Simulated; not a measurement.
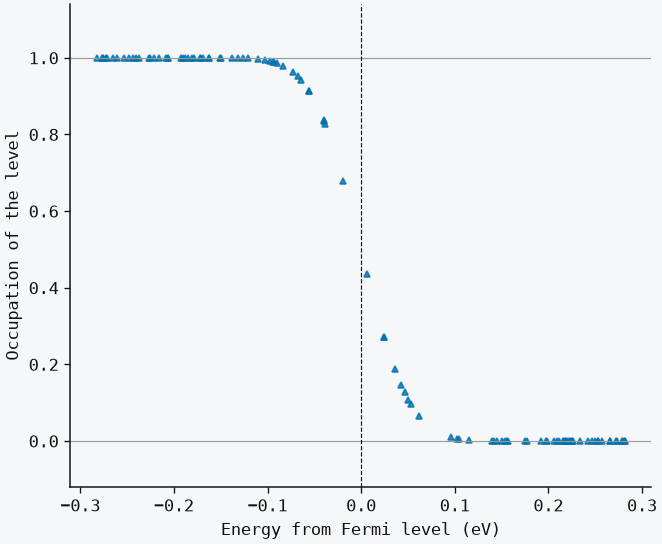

Occupations of the one-electron levels of the k mesh against their energy, from a run on NbP, space group Fm-3m (No. 225), 2 atoms in the cell, with the program.

Name the smearing function and its width.

Gaussian smearing with a width of 0.058 eV. The occupations stay between 0 and 1 and die off fast, as an error function; the slope at the Fermi level is 1/(√π × width).

The run behind this (2 atoms in its input) took 60 s of wall time on one thread of Intel Xeon 6975P-C (Granite Rapids), with a peak memory of 0.82 GiB. The host was shared with other jobs. The program was a development build.
